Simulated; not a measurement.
System: GaSb.

Input

```
crystal:
  lattice:
    - [-0.0118547314, 3.0540240678, 3.0540240678]
    - [3.0540240678, -0.0118547314, 3.0540240678]
    - [3.0540240678, 3.0540240678, -0.0118547314]
  atoms:
    - { symbol: Ga, position: [-0.0002630132, -0.0002630132, -0.0002630132] }
    - { symbol: Sb, position: [0.2502630132, 0.2502630132, 0.2502630132] }
kpoints:
  mp_grid: { grid: [8, 8, 8] }
  band_path:
    path:
      - [0.0, 0.0, 0.0]
      - [-0.5, -0.5, 0.0]
      - [-0.375, -0.375, 0.25]
      - [-0.375, 0.0, 0.375]
      - [0.0, 0.0, 0.5]
      - [-0.5, -0.25, 0.25]
    npoints: 1
hamiltonian:
  xc: r2scan
scf:
  occupations: { method: fermi_dirac, width: 0.02 }
  n_extra_bands: 4
output:
  forces: true
  stress: true
  eigenvalues: true
  write_density: true
  write_potential: true
  elf: true
  volumetric_format: npy
```

Launched as:

```sh
dft run input.yaml --threads 4 --pin off --max-ram 3686MiB --backend cpu --events-out ev --progress --plain --runs-dir out
```

Below, planes, directions and counts refer to the conventional cell (a = 4.34 Å, b = 4.34 Å, c = 10.56 Å, α = 90.00°, β = 90.00°, γ = 120.00°).

Space group R3m; started from the zincblende prototype, which need not be the ambient phase; changed on purpose from its base cell (shear 111 strain -0.6%).

These are results of DFT, r2SCAN, plane waves, PAW, not measurements.

Predict the valence pseudo-density and electron localisation function between the atoms.

Ga–Sb (2.65 Å): ρ at the midpoint is about 0.43 e/Å³; the ELF peaks at about 0.75 between the atoms.

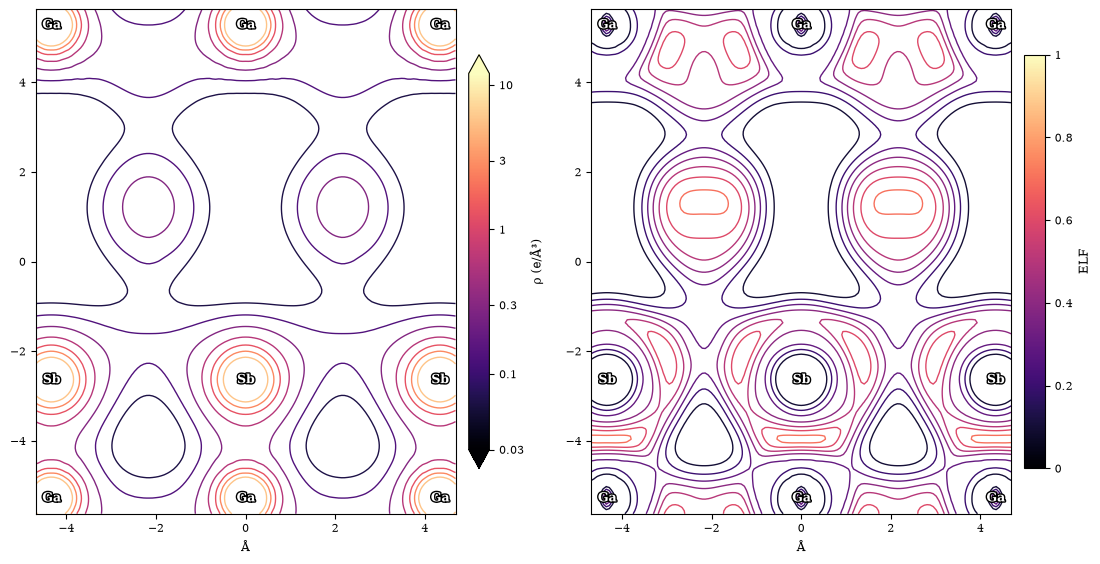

Computed valence pseudo-density and electron localisation function on the (010) plane of the conventional cell, in this order. 

In a PAW calculation such maps are meaningful between the atoms, not at the nuclei.

Time and hardware: the r2SCAN single point behind this (2 atoms in its input) took 2.7 s on 4 threads (processor not recorded). The program was a development build.
